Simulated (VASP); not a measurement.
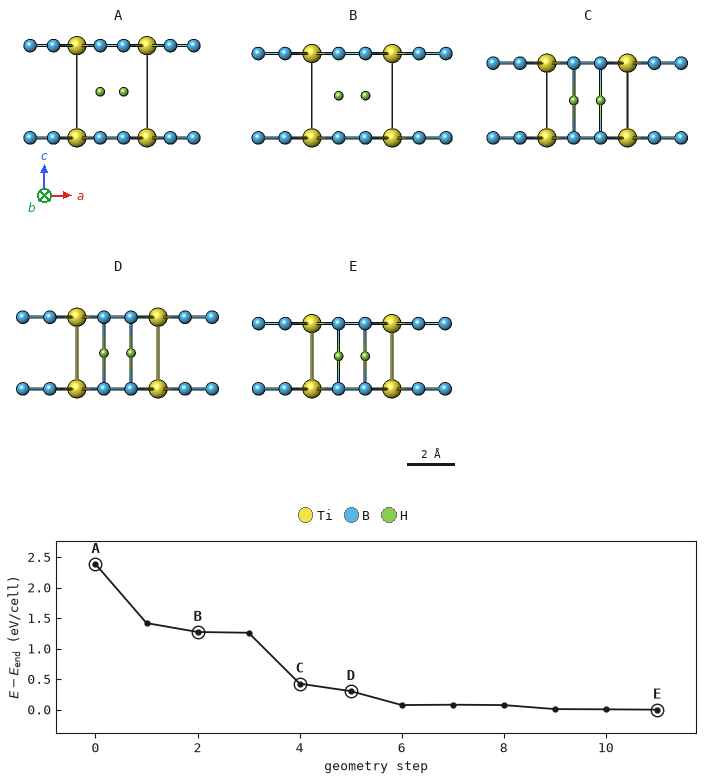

Frames of a relaxation of crystalline TiB2H2 (a generated structure, set up in P6/mmm), marked on the history of the run. The picture is a ball-and-stick view of the cell of the calculation, seen along the b axis.

The run lets cell and atoms move.

Theory: Kohn-Sham DFT of a periodic cell, PBE, VASP PAW PBE potentials, recommended (VASP).

Input file:
```
PREC     = Accurate       # precision mode
ENCUT    = 600            # plane-wave cutoff, eV
EDIFF    = 1E-7           # SCF threshold, eV
ISMEAR   = 0              # smearing method
SIGMA    = 0.1            # smearing width, eV
LREAL    = False          # projectors in reciprocal space
LASPH    = True           # aspherical terms in the spheres
NELM     = 100            # most SCF steps
ALGO     = Fast           # electronic algorithm
ISIF     = 3              # what is computed and relaxed
LWAVE    = False          # write WAVECAR
LCHARG   = False          # write CHGCAR
GGA      = PE             # functional
IBRION   = 2              # ionic algorithm
NSW      = 90             # ionic steps
EDIFFG   = -0.04          # ionic threshold
```

Command:
```bash
cat potpaw_PBE.64/Ti_sv/POTCAR potpaw_PBE.64/B/POTCAR potpaw_PBE.64/H/POTCAR > POTCAR
mpirun -np 1 vasp_std > vasp.out
```

**Describe the path.**

No atom moves by more than 0.005 Å relative to the cell. The volume changes by −8.0 %, with a = b 3.511 → 4.002 Å (+14.0 %), c 3.999 → 2.831 Å (−29.2 %). Some distances before and after: Ti–Ti 3.999 → 2.831 Å, B–H 1.999 → 1.415 Å, B–Ti 2.027 → 2.311 Å. New near contacts form: B–H (2.00 → 1.42 Å). The space group stays P6/mmm (No. 191). The energy falls by 2.386 eV per cell of the calculation in 11 geometry steps. All forces vanish by symmetry, so only the cell relaxes. The pressure goes from 14.81 to 0.03 GPa. From step 0 to 2: volume +20.2 %, energy −1.113 eV per cell of the calculation. From step 2 to 4: volume −11.0 %, energy −0.846 eV per cell of the calculation. From step 4 to 5: volume −2.8 %, energy −0.123 eV per cell of the calculation. From step 5 to 11: volume −11.5 %, energy −0.304 eV per cell of the calculation.

| step | E − E(0), meV/atom | pressure, GPa | volume, Å³/atom |
| --- | --- | --- | --- |
| 0 | 0.00 | 14.81 | 8.536 |
| 1 | -193.39 | -7.48 | 9.499 |
| 2 | -222.60 | -18.73 | 10.264 |
| 3 | -225.14 | -15.32 | 9.973 |
| 4 | -391.89 | -14.45 | 9.132 |
| 5 | -416.47 | -11.85 | 8.877 |
| 6 | -462.04 | -7.11 | 8.339 |
| 7 | -460.90 | -8.22 | 8.436 |
| 8 | -462.11 | -7.66 | 8.383 |
| 9 | -475.24 | 0.55 | 7.838 |
| 10 | -476.11 | -1.24 | 7.939 |
| 11 | -477.18 | 0.03 | 7.854 |

Run time: the PBE cell relaxation behind this (5 atoms in its input) took 6.9 min of wall time on one MPI rank of AMD EPYC 9R14 (Zen 4). The host was shared with other jobs.
